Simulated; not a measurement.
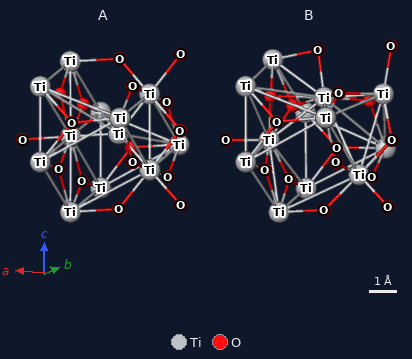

Two geometries of a defect cell of composition Ti$_{25}$O$_{47}$ (cell charge +1), drawn at one scale. One is the start of a relaxation, the other its converged end. The picture is a ball-and-stick view of the atoms within 4.2 Å of the atom that moves most (axes of the cell of the calculation (origin shifted)), seen from a free direction.

Computed with DFT, PBEsol, PAW, plane waves. Settings: plane-wave cutoff 420 eV; k-point mesh 1 × 1 × 1; mesh shifted by (0.25, 0.25, 0.25); collinear spin; atoms relaxed in a fixed cell; force threshold 0.03 eV/Å; at most 80 steps.

Which geometry has the lower energy?

Structure B is the relaxed one. The largest move is that of a Ti atom, 1.42 Å along +c. Largest moves by element: Ti 1.42 Å, O 0.46 Å. The cell doesn't change. Some distances before and after: Ti–Ti 1.957 → 3.403 Å, O–Ti 1.885 → 3.217 Å, O–Ti 2.904 → 1.857 Å, Ti–Ti 3.547 → 2.619 Å. New near contacts form, among them: O–Ti (2.74 → 2.10 Å), O–Ti (2.74 → 2.14 Å), O–Ti (2.75 → 2.06 Å), O–Ti (2.77 → 2.04 Å). Near contacts open, among them: O–Ti (1.88 → 3.22 Å). Bond angles that change, for instance: Ti–Ti–Ti 130.7° → 80.1°, Ti–Ti–Ti 98.5° → 65.2°, Ti–Ti–Ti 113.0° → 93.9°. After 21 geometry steps the energy has fallen by 9.835 eV per cell of the calculation. The largest force component goes from 6.9 to 0.016 eV/Å.

Limits of the set-up: the cell is charged, on a uniform background, and energies carry no finite-size correction.

Cost: the PBEsol relaxation behind this (72 atoms in its input) took 44 s of wall time on one NVIDIA GB200 GPU, with 8 threads of Arm Neoverse V2. Launch command: `dft run in.yaml --threads 8 --pin off --max-ram 118750MiB --runs-dir r --events-out ev --progress --plain --backend cuda --devices 0, --max-vram 170GiB`. The host was shared, so the time is rough. The program was a development build.
